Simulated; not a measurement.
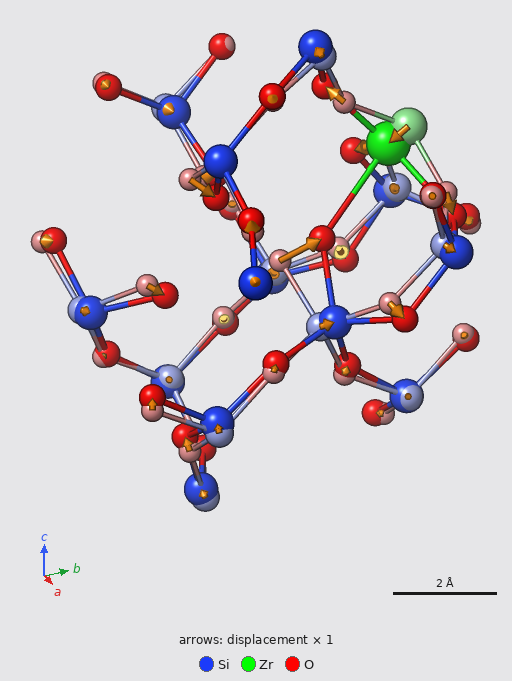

A relaxation of a defect cell of composition Si22ZrO48. The starting structure is drawn faded, the final one solid; orange arrows show the displacements, at their true length.

The picture is a ball-and-stick view of the atoms within 5.0 Å of the atom that moves most (axes of the cell of the calculation, reduced to other axes (origin shifted)), seen slightly off an axis. Lengths and directions refer to the drawn axes.

Method: DFT, PBEsol, PAW, plane waves. Settings: plane-wave cutoff 420 eV; k-point mesh 1 × 1 × 1; mesh shifted by (0.25, 0.25, 0.25); collinear spin; atoms relaxed in a fixed cell; force threshold 0.03 eV/Å; at most 80 steps.

> Which element moves most?

Oxygen: up to 1.02 Å, against 0.51 Å for zirconium.

> What happened in the run?

The energy falls by 12.720 eV per cell of the calculation in 14 accepted moves (15 points after the start). The largest force component goes from 19 to 0.024 eV/Å. The line search rejected the trial step at point 11 of the run, counted from 0. An O atom moves most: 1.02 Å along [2 2 1]. By element the largest moves are O 1.02 Å, Zr 0.51 Å, Si 0.35 Å. The cell stays as it was. Near-neighbour distances that change, for instance: O–Zr 3.639 → 2.419 Å, O–Zr 1.602 → 1.989 Å, O–Zr 1.592 → 1.927 Å, O–Zr 1.620 → 1.939 Å. New near contacts form: O–Zr (3.64 → 2.42 Å). Among the angles between lasting bonds that change: Si–O–Si 143.4° → 122.3°, Si–O–Zr 144.0° → 125.2°, Si–O–Si 144.5° → 161.5°. Cost: 18 s on 1 × NVIDIA GB200 with 8 threads of Arm Neoverse-V2, peak memory 1.9 GiB.
